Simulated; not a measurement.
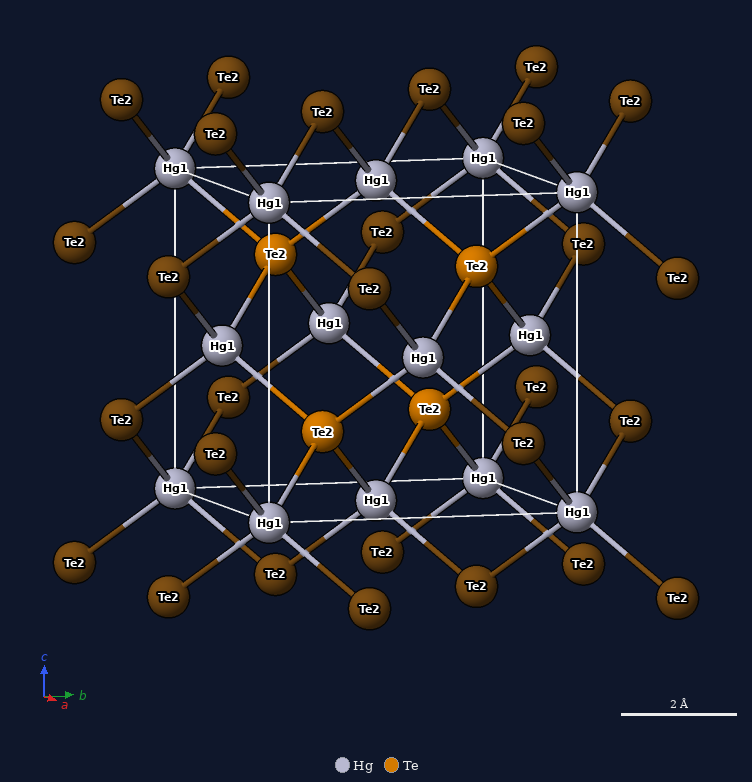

Figure 1. The structure (ball-and-stick view of the cell 4 times as large as that of the calculation, set on its symmetry axes, seen slightly off an axis; neighbours outside the cell are drawn fainter; atoms are numbered from 1 in the order of the input). An atom can appear more than once, as a periodic image. Near neighbours in the periodic cell (some may lie outside the picture): Hg has 4 Te at 2.43 Å; Te has 4 Hg at 2.43 Å.

## Single-point calculation of HgTe

- system: HgTe (F-43m, 2 atoms in the cell)
- method: DFT, PBEsol, PAW with the program's default frozen-core files, scalar-relativistic, no spin polarisation

Its volume is 0.64 times that of the source entry. It belongs to a series of runs on one base structure; here: volume scaled by 0.64, PAW files. Figures and captions count atoms from 1; the log counts them from 0 in places.

## What the program printed
```
Engine: dft, aarch64-unknown-linux-gnu
Pseudopotentials: kind: paw
Pseudopotential: Hg, paw, valence charge 20, recommended cutoff 420 eV (normal), Hg.paw
Pseudopotential: Te, paw, valence charge 16, recommended cutoff 420 eV (normal), Te.paw
Functional definition: PBEsol
  exchange = pbesol_x
  correlation = pbesol_c
Crystal: 2 atoms, lattice volume = 44.178 Å³
Basis set: ecut = 420 eV, 869 PW (Γ), exchange–correlation on 54×54×54 points (8 copies of the dense FFT grid, shifted against one another)
Bands: 22, of which v1, the nominal top of the filled ones, is band 18 counted from 1 (17 counted from 0)
Symmetry: 24 space group operations
Space group: F-43m (ITA 216), of the structure as read, at distance tolerance 3.5e-5 Å
k-points: 72 of 1728 (time reversal used)
Non-local potential: Hg, projectors of the file, l = 0: 3, l = 1: 2, l = 2: 2, l = 3: 1
Non-local potential: Te, projectors of the file, l = 0: 2, l = 1: 2, l = 2: 2, l = 3: 2
PAW form: soft (Blöchl's): semilocal exchange-correlation on the pseudo side does not see the compensation charge
PAW frozen core: Hg, regenerated for the run's functional, and the local potential with it (the file was generated under x = pbe(κ = 0.804, μ = 0.2195149727645171), c = pbe(β = 0.06672455060314922))
PAW frozen core: Te, regenerated for the run's functional, and the local potential with it (the file was generated under x = pbe(κ = 0.804, μ = 0.2195149727645171), c = pbe(β = 0.06672455060314922))
PAW one-centre angular grid: Hg, 590 points (default); XC on 64 Gauss nodes
PAW one-centre angular grid: Te, 590 points (default); XC on 64 Gauss nodes
Initial density: superposition of atomic densities (neutral atoms: chi_scale 0, normalization atom), corrected by the library's trained network
Initial wavefunctions: pseudopotential atomic-orbital guess
Functional: x = pbesol(κ = 0.804, μ = 0.12345679012345678), c = pbesol(β = 0.046)
SCF iter   1: F=—  HF=-20566.920542 eV  |F-HF|=—  |Δ(HF+E_count)|=         —  Δρ=4.07e-3  dr2=7.13e-3  ethr=1.77e-3  ⟨swp⟩=6.1  Hψ=7882  notcnv=0
preconditioner: auto → none  [insulator: Δε(μ)=0.202 eV  Ē_g=13.149 eV  σ=0.050 eV  W_gap=0.73  n_scr=14 (ndim 8)  ℏωp=23.7 eV  f_vac=0.044  D(μ)=0.01/eV (n_scr^D=0)  ε∞_Penn≈4.2]
SCF iter   2: F=—  HF=-20566.918461 eV  |F-HF|=—  |Δ(HF+E_count)|=   2.08e-3  Δρ=1.33e-3  dr2=4.71e-4  ethr=1.98e-5  ⟨swp⟩=2.9  Hψ=3627  notcnv=0
SCF iter   3: F=—  HF=-20566.918401 eV  |F-HF|=—  |Δ(HF+E_count)|=   6.00e-5  Δρ=5.76e-4  dr2=7.92e-5  ethr=1.31e-6  ⟨swp⟩=2.7  Hψ=2825  notcnv=0
SCF iter   4: F=—  HF=-20566.918414 eV  |F-HF|=—  |Δ(HF+E_count)|=   1.32e-5  Δρ=2.53e-4  dr2=1.46e-5  ethr=2.20e-7  ⟨swp⟩=2.6  Hψ=2178  notcnv=0
SCF iter   5: F=—  HF=-20566.918418 eV  |F-HF|=—  |Δ(HF+E_count)|=   3.76e-6  Δρ=5.49e-5  dr2=6.24e-7  ethr=4.04e-8  ⟨swp⟩=2.9  Hψ=2529  notcnv=0
SCF iter   6: F=-20566.918418 eV  HF=-20566.918418 eV  |F-HF|=4.28e-9  |Δ(HF+E_count)|=   4.52e-7  Δρ=9.37e-6  dr2=2.52e-8  ethr=2.78e-10  ⟨swp⟩=10.4  Hψ=11841  notcnv=0
SCF 1 converged in 6 iterations: F = -20566.918418 eV  dr2 = 2.52e-8
  greatest PAW one-centre occupation: 1.000 electrons in one spin orbital (limit 2), on the Hg atom at site 0 (counted from 0), in its partial waves of l = 0
SCF converged after 6 iterations
Free energy (F): -20566.918418 eV
Harris-Foulkes:  -20566.918418 eV  (|F-HF|=4.28e-9)
Internal energy: -20566.918345 eV  (E = F + TS)
E sigma→0 (E₀):  -20566.918381 eV
Entropy (-TS):   -0.000073 eV (-0.037 meV/atom)
Fermi energy:    17.565896 eV
--- Per-component energies (eV) ---
  E_band       = -552.725175
  E_kinetic    = 802.733353
  E_local      = -3845.541699  (includes V_loc(G=0)·N_el)
  E_nonlocal   = -232.951613
  E_hartree    = 1961.276362
  E_xc         = -350.291330
  E_vxc        = -376.499348  (∫ρ·V_xc dr)
  E_paw        = -14385.455643  (= ΣΔE_a)
  E_vpaw       = -823.026380  (= ΣTr[D̂ρ^β])
  E_aug_tail   = 0.000687  (compensation charges beyond the density's cutoff)
  E_ewald      = -4517.391928
  E_core_change = 0.703466  (= ΣΔE_core)
  E_smearing   = -0.000073  (= −TS)
  E_closure    = 0.000000  (closes the sum)
  Σ components = -20566.918418   (vs F -20566.918418, Δ=0.00e0)
--- Forces (eV/Å), atoms counted from 1 ---
  atom   1  Hg     0.00000000     0.00000000    -0.00000000
  atom   2  Te    -0.00000000     0.00000000     0.00000000
  max |Σ_I F_I| component: 6.71e-17 eV/Å
--- Stress (GPa, compression-positive) ---
       58.641866      -0.000000      -0.000000
        0.000000      58.641866       0.000000
       -0.000000       0.000000      58.641866
  P = ⅓ Tr σ = 58.6419 GPa (586.419 kbar)
--- Band table (eV; the first three rows and the last of 72) ---
  k-point 0: bands = ["-100.2911", "-48.7382", "-48.7382", "-48.7382", "-21.2911", "-21.2911", "-21.2911", "-21.2476", "-21.2476", "1.0667", "6.4110", "6.4110", "6.4110", "7.6015", "7.6015", "17.4226", "17.4226", "17.4226", "17.6440", "20.4553", "20.4553", "20.4553"]
  k-point 1: bands = ["-100.2911", "-48.7383", "-48.7382", "-48.7382", "-21.2916", "-21.2911", "-21.2911", "-21.2474", "-21.2474", "1.1392", "6.4106", "6.4335", "6.4335", "7.5961", "7.5961", "16.0868", "17.1977", "17.1977", "18.3081", "20.5581", "20.6901", "20.6901"]
  k-point 2: bands = ["-100.2911", "-48.7386", "-48.7382", "-48.7382", "-21.2928", "-21.2911", "-21.2911", "-21.2471", "-21.2471", "1.3442", "6.4305", "6.4927", "6.4927", "7.5859", "7.5859", "14.3266", "16.6928", "16.6928", "18.3852", "21.1773", "21.1773", "21.2338"]
  k-point 71: bands = ["-100.2911", "-48.7393", "-48.7391", "-48.7386", "-21.2968", "-21.2951", "-21.2904", "-21.2463", "-21.2438", "2.7344", "6.7255", "7.0568", "7.2804", "7.5056", "8.6787", "9.2996", "11.6255", "12.4142", "21.3502", "21.3503", "22.4857", "22.5549"]
--- Löwdin populations: 2 sites ---
  site symbol       q [e]
     0     Hg     18.8361
     1     Te     16.7765
  spilling = 0.010761 (of n_electrons = 36.000000)
```

## File populations.tsv
```
# site	symbol	l	j	q
# orbitals = lowdin
# n_electrons = 36.000000
# spilling = 0.010761
0	Hg	0_5S	-	1.971536
0	Hg	0_6S	-	0.968780
0	Hg	1_5P	-	5.996981
0	Hg	2_5D	-	9.898816
1	Te	0_5S	-	1.837113
1	Te	1_5P	-	4.941610
1	Te	2_4D	-	9.997762
```

## File rho_z.tsv
```
# z_ang	rho[e/angstrom^3]
# format = dft-planar-average/11
# lattice	0.000000000	2.805813375	2.805813375
# lattice	2.805813375	0.000000000	2.805813375
# lattice	2.805813375	2.805813375	0.000000000
# sites	2
# site	80	0.000000000	0.000000000	0.000000000
# site	52	1.402906687	1.402906687	1.402906687
0.000000	1.532468e0
0.146964	1.546243e0
0.293927	1.507915e0
0.440891	1.462733e0
0.587855	1.435428e0
0.734818	1.419412e0
0.881782	1.384762e0
1.028746	1.300066e0
1.175709	1.147970e0
1.322673	9.353976e-1
1.469637	6.992100e-1
1.616600	4.880639e-1
1.763564	3.351587e-1
1.910528	2.450582e-1
2.057492	1.978352e-1
2.204455	1.705119e-1
2.351419	1.538154e-1
2.498383	1.484800e-1
2.645346	1.568225e-1
2.792310	1.833740e-1
2.939274	2.423904e-1
3.086237	3.540355e-1
3.233201	5.270472e-1
3.380165	7.515447e-1
3.527128	1.002449e0
3.674092	1.242926e0
3.821056	1.430770e0
```

## File v_z.tsv
```
# z_ang	v_es[eV]	v_tot[eV]
# format = dft-planar-average/11
# xc	pbesol
# density_cutoff_ev	1680
# datasets	Hg=:simpson_from_first_knot:soft:shift=-1128775	Te=:simpson_from_first_knot:soft:shift=-1325009
# lattice	0.000000000	2.805813375	2.805813375
# lattice	2.805813375	0.000000000	2.805813375
# lattice	2.805813375	2.805813375	0.000000000
# sites	2
# site	80	0.000000000	0.000000000	0.000000000
# site	52	1.402906687	1.402906687	1.402906687
0.000000	3.463168e0	-1.014226e1
0.146964	2.827858e0	-1.108349e1
0.293927	3.099710e0	-1.098291e1
0.440891	4.315178e0	-9.790074e0
0.587855	6.322256e0	-7.648711e0
0.734818	8.770128e0	-4.923295e0
0.881782	1.114739e1	-2.155286e0
1.028746	1.291264e1	8.398269e-2
1.175709	1.372960e1	1.435768e0
1.322673	1.368221e1	1.972422e0
1.469637	1.325690e1	2.176439e0
1.616600	1.295687e1	2.538188e0
1.763564	1.308493e1	3.325456e0
1.910528	1.374809e1	4.586639e0
2.057492	1.482716e1	6.155702e0
2.204455	1.597580e1	7.667838e0
2.351419	1.677791e1	8.683214e0
2.498383	1.706604e1	9.036165e0
2.645346	1.692177e1	8.833827e0
2.792310	1.628470e1	7.963282e0
2.939274	1.505551e1	6.254777e0
3.086237	1.336069e1	3.877493e0
3.233201	1.147744e1	1.203548e0
3.380165	9.643948e0	-1.451840e0
3.527128	7.966817e0	-3.912963e0
3.674092	6.358119e0	-6.221121e0
3.821056	4.765720e0	-8.396452e0
```

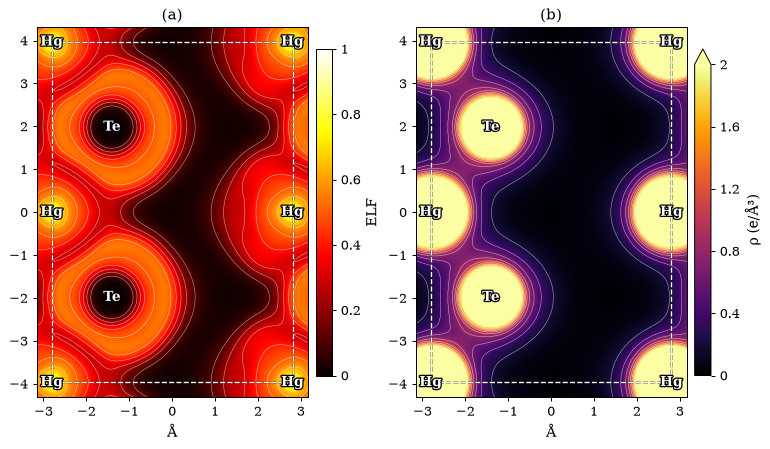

Figure 2. (a) electron localisation function; (b) valence pseudo-density on the (101) plane of the conventional cell. The section cuts through Hg and Te sites. Hg–Te (2.43 Å): the density is about 0.71 e/Å³ at the midpoint; the ELF is about 0.40 at the midpoint. Away from the nuclei the density in this plane falls to 0.02 e/Å³ at its lowest. The strong features right at Hg lie inside the PAW spheres (semicore, d or f shells) and say nothing about bonding. The plotted fields are those of the smooth pseudo-waves, so they aren't physical inside the PAW spheres.

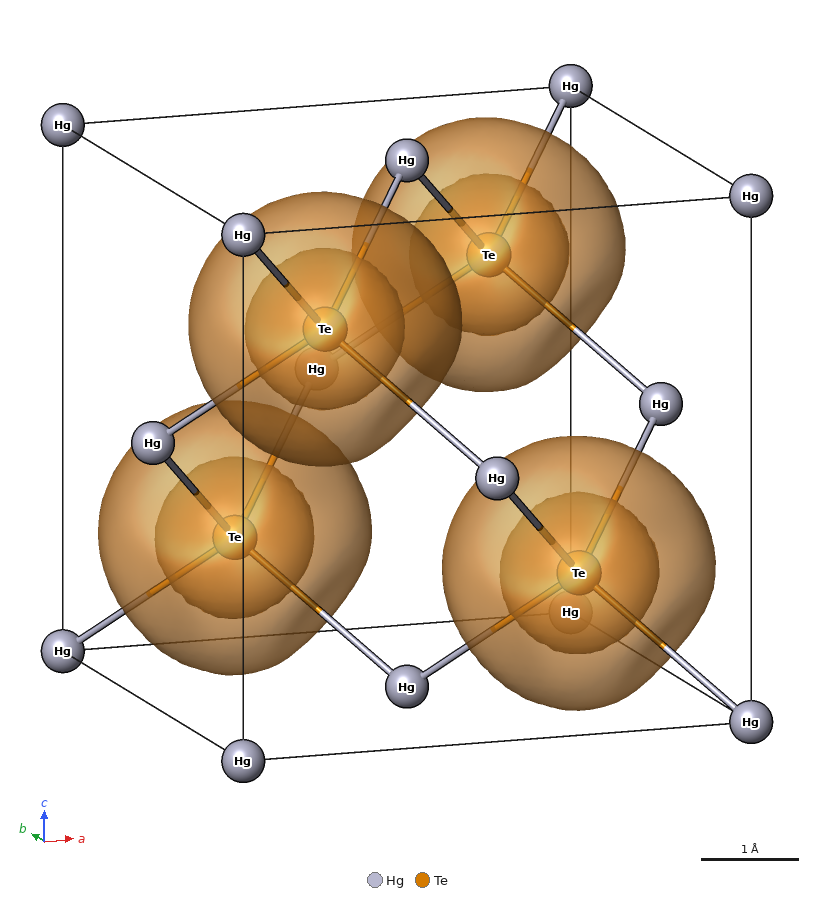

Figure 3. Isosurface of the ELF at 0.45 (orange), seen slightly off an axis. Only the valence region is drawn (cores and ρ < 0.01 e/Å³ removed). Sticks mark near contacts. The outline is the cell set on symmetry axes. Values along some short contacts: Hg–Te (2.43 Å): the ELF is about 0.40 at the midpoint.

This output came from the following input.

## The input
```yaml
crystal:
  lattice:
    - [0.0, 2.8058133746, 2.8058133746]
    - [2.8058133746, 0.0, 2.8058133746]
    - [2.8058133746, 2.8058133746, 0.0]
  atoms:
    - { symbol: Hg, position: [0.0, 0.0, 0.0] }
    - { symbol: Te, position: [0.25, 0.25, 0.25] }
kpoints:
  mp_grid: { grid: [12, 12, 12] }
scf:
  occupations: { method: fermi_dirac, width: 0.05 }
hamiltonian:
  xc: pbesol
  pseudopotentials: { kind: paw }
output:
  forces: true
  stress: true
  eigenvalues: true
  populations: true
  write_density: true
  write_potential: true
  elf: true
  volumetric_format: npy
```

Run as:
```bash
dft run input.yaml --threads 1 --pin off --max-ram 2048MiB --backend cpu --events-out ev --progress --plain --runs-dir out
```

## Summary

```csv
quantity,value
outcome,converged
space group (tolerance 0.01 Å),F-43m (216)
electrons treated,36
free energy,−20566.9184 eV
Fermi energy,17.566 eV
pressure,58.64 GPa
largest force (length of the vector),under 0.001 eV/Å
hardware,"1 thread of Arm Neoverse V1, 24 GiB of memory available, shared host"
wall time,11 s
peak memory,0.37 GiB
```

## Remarks

Spin–orbit coupling is left out, which matters for Hg. The cell is under a pressure of 59 GPa at this level, so it is not at its volume of zero pressure.
